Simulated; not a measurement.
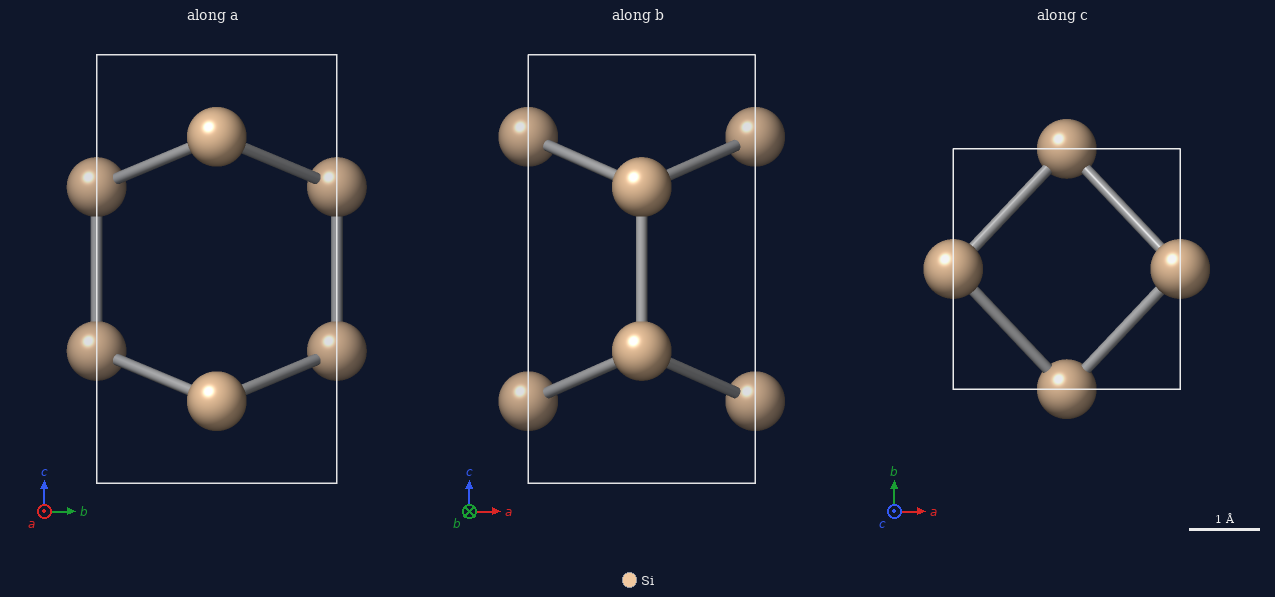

We look at a ball-and-stick model of the crystal along the a axis, along the b axis and along the c axis. The frame is the conventional unit cell; atoms at its boundary are shown with their periodic copies.

Lattice parameters: a = 3.278 Å, b = 3.472 Å, c = 6.187 Å, α = 90.00°, β = 90.00°, γ = 90.00°.

Q: Transcribe the picture into a table of Wyckoff sites, with free fractional coordinates to two decimals.

A: Space group Immm (No. 71).
```
atom  site     x     y     z
  Si    4j  0.50  0.00  0.31
```

It goes back to a structure type filled with this element by a generator (whether the element takes this form wasn't checked). The picture shows the end point of a geometry optimisation with DFT PBE, scalar-relativistic, plane waves, PAW.

Time and hardware: the PBE cell relaxation behind this (2 atoms in its input) needed 4.9 min of wall time on one thread of Intel Xeon Platinum 8375C (Ice Lake), with a peak memory of 0.99 GiB. The host was shared, so the time is rough. The program was a development build.
